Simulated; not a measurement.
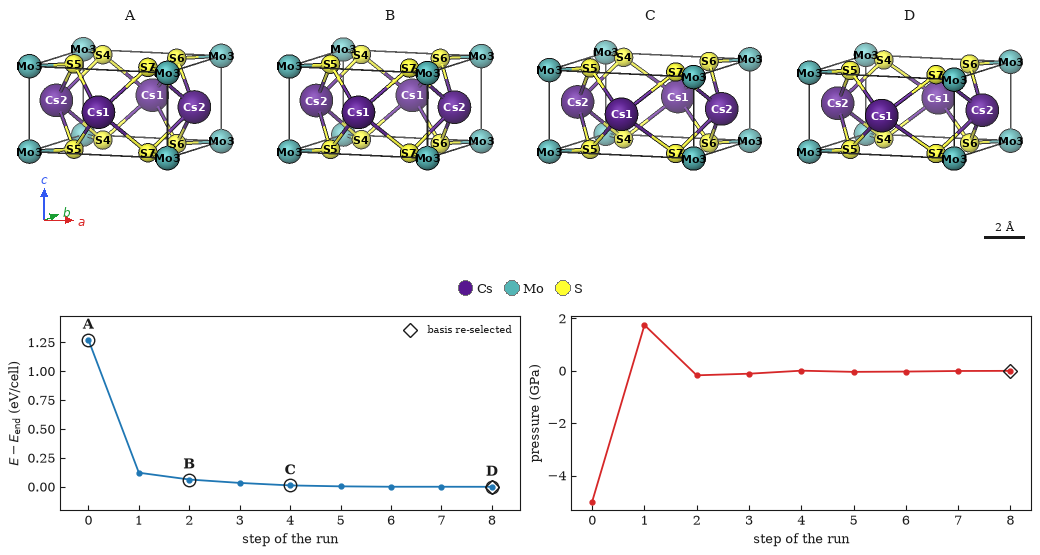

Frames of a relaxation of crystalline Cs$_{2}$MoS$_{4}$ (built on the K2PdCl4-123 type type), marked on the history of the run. A ball-and-stick model of the cell of the calculation, seen slightly off an axis.

The calculation used DFT, PBEsol, plane waves, PAW. Set-up: plane-wave cutoff 420 eV; k-point mesh 4 × 4 × 6; occupations fermi dirac; smearing width 0.03 eV; no spin polarisation; cell and atoms relaxed; force threshold 0.01 eV/Å; at most 120 steps.

Question: What happens along the run?

Answer: The energy falls by 1.272 eV per cell of the calculation in 7 accepted moves (8 points after the start). Largest force component: 1.8 eV/Å at the start, 0.0013 eV/Å at the end. The pressure goes from −4.99 to 0.00 GPa. At 1 point the geometry stayed and the basis and grid were re-selected for the new cell (energy shift of 0.4 meV per cell of the calculation at most each time). The largest moves relative to the cell, 0.32 Å, are those of S4, S5, S6 and S7. S6 goes along [1 1 0]. Cs and Mo stay in place. Cell: a = b 7.526 → 7.887 Å (+4.8 %), c 4.368 → 4.037 Å (−7.6 %). Volume +1.5 %. Near-neighbour distances that change, for instance: Mo3–S4 2.472 → 2.268 Å, Cs1–S4 3.448 → 3.482 Å. Bond angles that change, for instance: Cs1–S6–Cs2 173.7° → 162.8°, Cs1–S6–Cs1 78.6° → 70.9°, Cs1–S6–Mo3 93.1° → 98.6°. The space group stays P4/mmm (No. 123). The run took 53 s on 4 threads of Arm Neoverse N1, with other jobs on the host, peak memory 0.71 GiB. From step 0 to 2: S atoms move most (0.19 Å), volume −0.3 %, energy −1.209 eV per cell of the calculation. From step 2 to 4: S atoms move most (0.12 Å), volume +4.4 %, energy −51.0 meV per cell of the calculation. From step 4 to 8: volume −2.5 %, energy −12.1 meV per cell of the calculation.

```csv
step,"E − E(0), meV/atom","largest force component, eV/Å","pressure, GPa","volume, Å³/atom",note
0,0.00,1.7838,-4.99,35.342,
1,-164.36,0.3951,1.75,34.294,
2,-172.77,0.1817,-0.17,35.252,
3,-176.98,0.0501,-0.11,36.092,
4,-180.06,0.0987,0.01,36.799,
5,-181.23,0.0514,-0.04,36.464,
6,-181.71,0.0146,-0.03,35.838,
7,-181.72,0.0012,-0.01,35.881,
8,-181.78,0.0013,0.00,35.881,"same geometry, new basis"
```
